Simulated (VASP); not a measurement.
# Energy of GaN along a strain of the cell

System: GaN (F-43m, 2 atoms in the cell).
Method: DFT, r2SCAN, plane waves, PAW (VASP 6.6.1).

The 5 runs differ only in the geometry, by a strain of the cell at fixed fractional positions. Against run 3, the strain is εzz = η. The structure was built on a prototype by a generator. The geometry comes from this level: r2SCAN (a point of a series of strains).

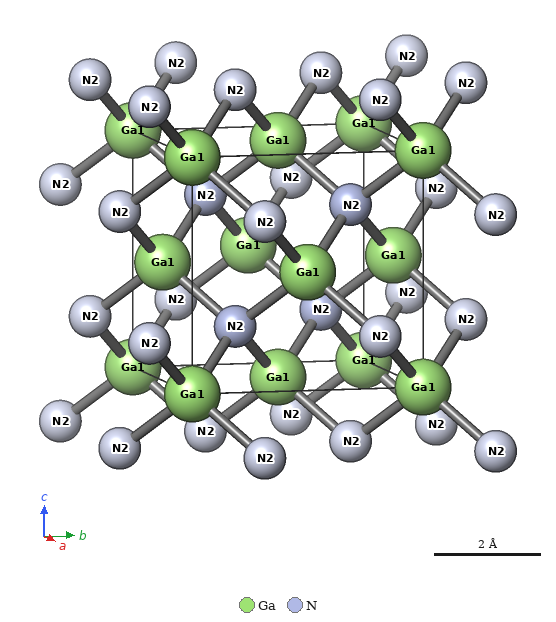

Figure 1. The structure of run 3 (ball-and-stick view of the cell 4 times as large as that of the calculation, set on its symmetry axes, seen slightly off an axis; neighbours outside the cell are drawn fainter; atoms are numbered from 1 in the order of the input).

## INCAR of run 3
```
ENCUT = 520.000000
SIGMA = 0.010000
EDIFF = 1.00e-07
ALGO = Normal
METAGGA = R2SCAN
PREC = Accurate
IBRION = -1
ISIF = 2
ISMEAR = 0
NBANDS = 16
NELM = 120
NSW = 0
LASPH = .TRUE.
LCHARG = .FALSE.
LWAVE = .FALSE.
LREAL = .FALSE.
```

## KPOINTS of run 3
```
KPOINTS created by Atomic Simulation Environment
0
Gamma
10 10 10
0 0 0
```

## KPOINTS_OPT of run 3
```
special points
6
Reciprocal
0.0000000000 0.0000000000 0.0000000000 1
-0.5000000000 -0.5000000000 0.0000000000 1
-0.3750000000 -0.3750000000 0.2500000000 1
-0.3750000000 0.0000000000 0.3750000000 1
0.0000000000 0.0000000000 0.5000000000 1
-0.5000000000 -0.2500000000 0.2500000000 1
```

## POSCAR of run 3
```
Ga N
 1.0000000000000000
     0.0000000000000000    2.2489525410988409    2.2489525410988409
     2.2489525410988409    0.0000000000000000    2.2489525410988409
     2.2489525410988409    2.2489525410988409    0.0000000000000000
 Ga  N
   1   1
Cartesian
  0.0000000000000000 -0.0000000000000000  0.0000000000000000
  1.1244762705494205  1.1244762705494205  1.1244762705494205
```

Command:
```bash
mpirun -np 1 vasp_std
```

Lattice vectors (Å) and fractional positions of run 3:
```
   0.000000    2.248953    2.248953
   2.248953    0.000000    2.248953
   2.248953    2.248953    0.000000
Ga -0.000000  0.000000  0.000000
N   0.250000  0.250000  0.250000
```

Run 4 differs from it as follows:
```diff
-     0.0000000000000000    2.2489525410988409    2.2489525410988409
-     2.2489525410988409    0.0000000000000000    2.2489525410988409
-     2.2489525410988409    2.2489525410988409    0.0000000000000000
+     0.0000000000000000    2.2489525411000000    2.3164211173000000
+     2.2489525411000000    0.0000000000000000    2.3164211173000000
+     2.2489525411000000    2.2489525411000000    0.0000000000000000
-  0.0000000000000000 -0.0000000000000000  0.0000000000000000
-  1.1244762705494205  1.1244762705494205  1.1244762705494205
+  0.0000000000000000  0.0000000000000000  0.0000000000000000
+  1.1244762705500000  1.1244762705500000  1.1582105586500002
```

## Results, with one run withheld

| run | strain parameter η (%) | free energy per atom, from the lowest run given (meV) | pressure (GPa) |
| --- | --- | --- | --- |
| 1 | −4.0000 | 20.11 | 9.80 |
| 2 | −3.0000 | 11.94 | 7.49 |
| 3 | 0.0000 | 0.00 | 1.22 |
| 4 | 3.0000 | ? | ? |
| 5 | 4.0000 | 12.28 | −6.20 |

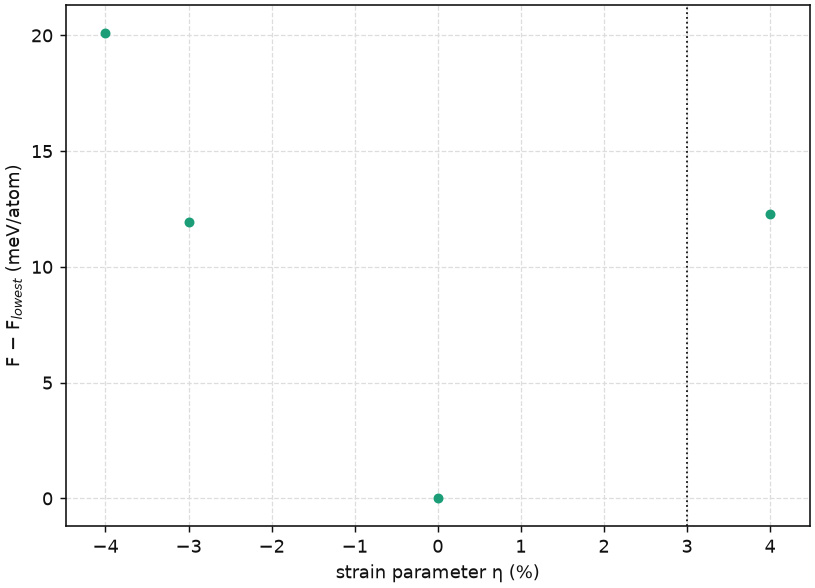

Figure 2. Free energy per atom of the runs given; the dotted line marks run 4.

Fit the runs given and predict run 4.

A quadratic polynomial in the coordinate, fitted to the 4 runs given, misses them by at most 0.06 meV per atom. With x = η + 0.7500, it reads F = 1.2708 − 2.4919 x + 1.0128 x² (meV per atom). At run 4 it gives 6.17 meV per atom, and the run itself gives 6.30. The fit has its minimum at η = 0.4802 %.

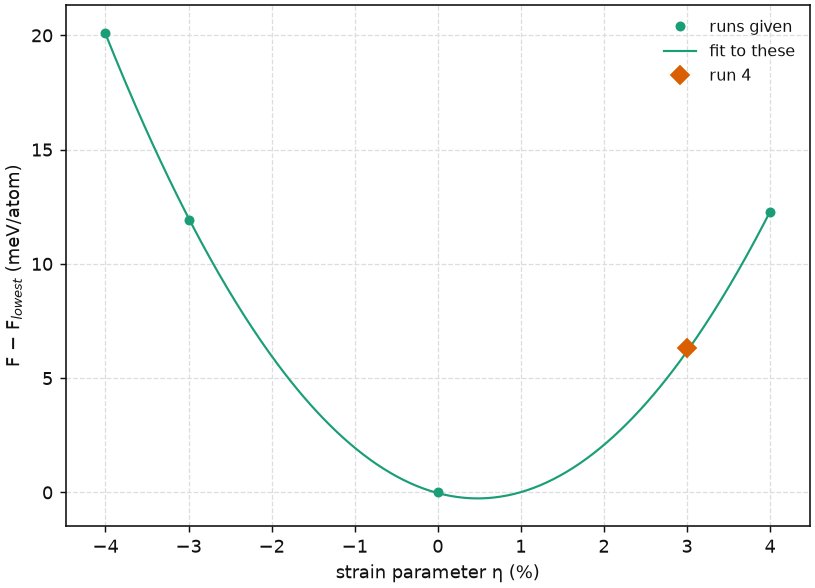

Figure 3. The fit and the withheld run.

## OSZICAR and lines of OUTCAR (run 4)
```
N       E                     dE             d eps       ncg     rms          rms(c)
DAV:   1     0.691175505757E+02    0.69118E+02   -0.95823E+03  3680   0.204E+03
DAV:   2    -0.209146587380E+02   -0.90032E+02   -0.84431E+02  3760   0.332E+02
DAV:   3    -0.267092065722E+02   -0.57945E+01   -0.57735E+01  3864   0.714E+01
DAV:   4    -0.267745027740E+02   -0.65296E-01   -0.65289E-01  4176   0.812E+00
DAV:   5    -0.267753553483E+02   -0.85257E-03   -0.85257E-03  3984   0.828E-01    0.709E+00
DAV:   6    -0.217942731701E+02    0.49811E+01   -0.35296E+00  4960   0.401E+01    0.246E+00
DAV:   7    -0.218735635750E+02   -0.79290E-01   -0.40557E-01  3544   0.701E+00    0.172E+00
[...]
       N       E                     dE             ncg
DAV:   1     0.230882141789E+04   -0.40434E+04      232
DAV:   2     0.186893735264E+04   -0.43988E+03      208
DAV:   3     0.184155170354E+04   -0.27386E+02      248
DAV:   4     0.184131354538E+04   -0.23816E+00      232
DAV:   5     0.184130957927E+04   -0.39661E-02      264
DAV:   6     0.184130947148E+04   -0.10780E-03      264
DAV:   7     0.184130946967E+04   -0.18083E-05      248
DAV:   8     0.184130946956E+04   -0.10635E-06      192
DAV:   9     0.184130946955E+04   -0.71798E-08      192
[... from OUTCAR:]
   NELECT =      18.0000    total number of electrons
 E-fermi :   4.9313
  free  energy   TOTEN  =       -21.8837546239 eV
  energy  without entropy=      -21.8837546239  energy(sigma->0) =      -21.88375462
```

Run times: 5 timed runs behind this (r2SCAN single point; inputs of 2 atoms) took 68 s to 1.7 min of wall time each (median 87 s), on one MPI rank of Intel Xeon Platinum 8488C. The hosts were shared with other jobs, which can slow a run.
